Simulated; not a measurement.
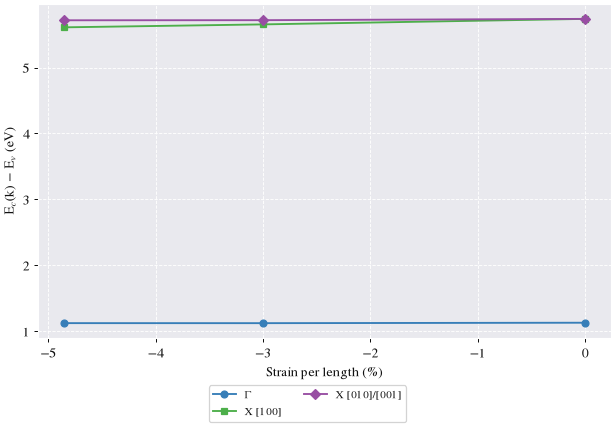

Lowest conduction level at each named k point, counted from the valence-band top at Γ.

System: zincblende ZnO, space group F-43m (No. 216), 2 atoms in the primitive cell, relaxed with r2SCAN; unstrained, cubic a = 4.553 Å. The cell is strained along x with the other two lengths held; symmetry fixes the atoms. Points keep the names of the unstrained cell; those that the strain makes unlike carry their directions on the cubic axes x, y, z. Computed with an electronic-structure code: r2SCAN, built-in PAW set, no spin polarisation, no spin-orbit coupling, 10×10×10 k mesh, 500 eV cutoff, fixed occupations.

How does the strain split the X points of the conduction band?

Answer. Unstrained, the X points are equivalent. At −4.85 % the lowest conduction level is 5.61 eV at X [100] and 5.72 eV at X [010]/[001] above the valence top, a splitting of 0.11 eV, or 22 meV for each 1 % of strain on average.

Which of these conduction levels is lowest, and does that change?

Answer. The lowest is the one at Γ, over the whole range, so among these points the gap stays direct.

The values:
| strain | Γ (eV) | X [100] (eV) | X [010]/[001] (eV) |
| --- | --- | --- | --- |
| −4.85 % | 1.12 | 5.61 | 5.72 |
| −3 % | 1.12 | 5.65 | 5.72 |
| 0 % | 1.13 | 5.74 | 5.74 |

The strain splits the threefold valence top at Γ, and levels count from its highest part. The PAW data sets were made with another functional. LDA, GGA and most meta-GGA functionals understate gaps. The usual form of ZnO is wurtzite.

Time and hardware: 3 timed runs behind this (r2SCAN single point; inputs of 2 atoms) took 2.5 to 4.5 s of wall time each, on 2 to 4 threads of Arm Neoverse V1 (where recorded). Launch command of the longest: `dft run input.yaml --threads 2 --pin off --max-ram 2211MiB --backend cpu --events-out ev --progress --plain --runs-dir out`. Some hosts were shared, so the times are rough. The program was a development build.
